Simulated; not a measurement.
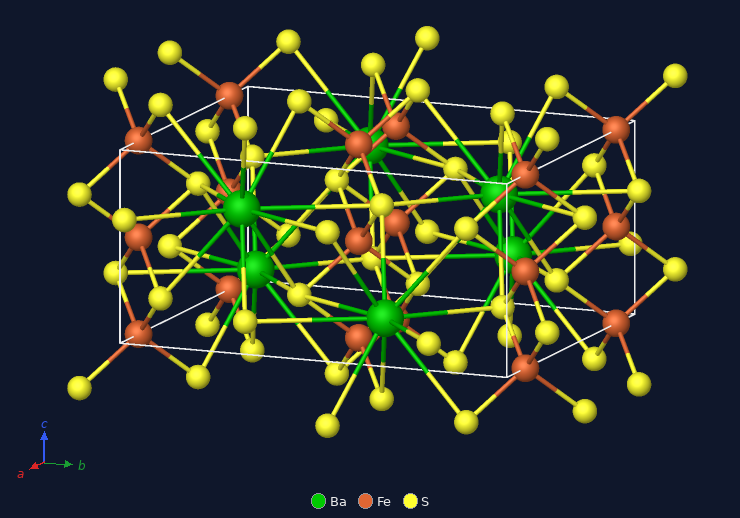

We look at a ball-and-stick model of the crystal slightly off an axis. The wireframe shows the conventional unit cell. Some atoms of the next cells are drawn as well.

The composition is BaFe$_{2}$S$_{3}$.

Describe the environment of the Fe atoms.

Answer. Each Fe has four S in a tetrahedral arrangement. Some metal-metal contacts may not be counted.

What is Ba bonded to?

Answer. Ten S. Some metal-metal contacts may not be counted.

What extended units do the bonds make?

Answer. With all bonds counted the structure is a three-dimensional framework. Leaving out the bonds to Ba, what remains is Fe2S3 chains along [001].

The model was built from a structure as deposited in the Crystallography Open Database. Earlier steps of the study may have refined or changed the cell and positions. It was run through an electronic-structure code as a DFT input.

At this level of theory the cell isn't at rest (compressed, at 12 GPa and forces up to 3.4 eV/Å), so its distances can differ from those at equilibrium, the more so the softer the solid.

Time and hardware: the run behind this (12 atoms in its input) took 4 min on 4 threads of Intel Xeon 6975P-C (Granite Rapids), with a peak memory of 4.8 GiB. Command: `dft run input.yaml --threads 4 --pin off --max-ram 8192MiB --backend cpu --events-out ev --progress --plain --runs-dir out`. The host was shared, and the program was a development build.
